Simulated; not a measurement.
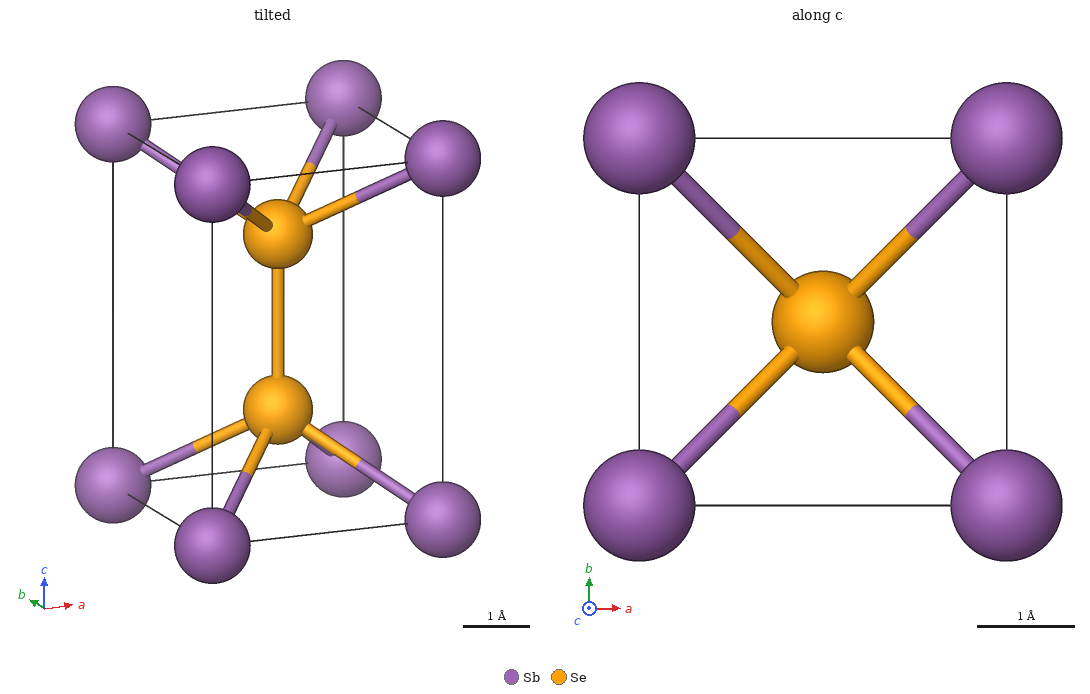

The structure above is drawn in ball-and-stick style and viewed slightly off an axis and along the c axis. Thin lines show the conventional unit cell, with boundary atoms drawn in all their periodic places. Cell: a = 3.80 Å, b = 3.80 Å, c = 5.67 Å, α = 90.00°, β = 90.00°, γ = 90.00°.

Starting structure: a structure type filled with these elements by a generator (whether the compound takes this form wasn't checked). Earlier steps of the study may have refined or changed the cell and positions. A calculation with the program used it as input.

Give a description of the structure.

Its composition is SbSe₂. Its lattice is primitive tetragonal, its space group P4/mmm (No. 123). One cell contains 1 Sb, 2 Se, 3 atoms in all. With all contacts inside bonding distance counted, the coordination numbers are Sb 8 and Se 5.

Level of theory and settings: DFT PBE, scalar-relativistic, plane waves, PAW, cutoff 420 eV, Brillouin-zone sampling on a 12×12×8 mesh, Gaussian smearing of 0.1 eV, no spin polarisation.

What is the band gap, if any?

No gap: in this calculation bands cross the Fermi level.

How charged are the atoms, by the Bader scheme?

Sb +0.88 e; Se -0.44 e.

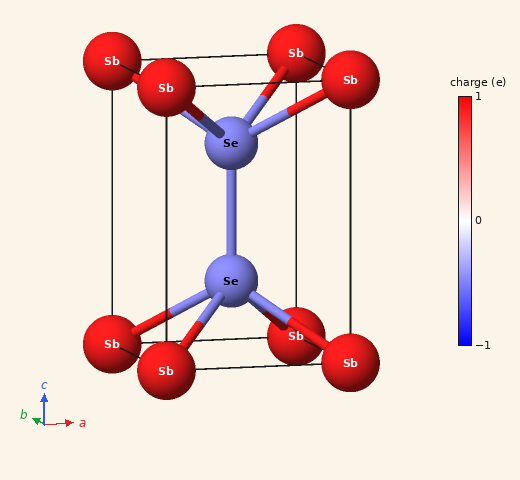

The atoms coloured by those charges. The run's cell of 3 atoms is drawn.

Do the forces and the stress vanish for this geometry?

Yes. All forces vanish to within 0.01 eV/Å. The pressure is 0.0 GPa, close to zero.

Time and hardware: the PBE single point behind this (3 atoms in its input) needed 65 s on one thread of Arm Neoverse V1, with a peak memory of 0.61 GiB. Launch command: `dft run input.yaml --threads 1 --pin off --max-ram 2560MiB --backend cpu --events-out ev --progress --plain --runs-dir out`. The host was shared, and the program was a development build.
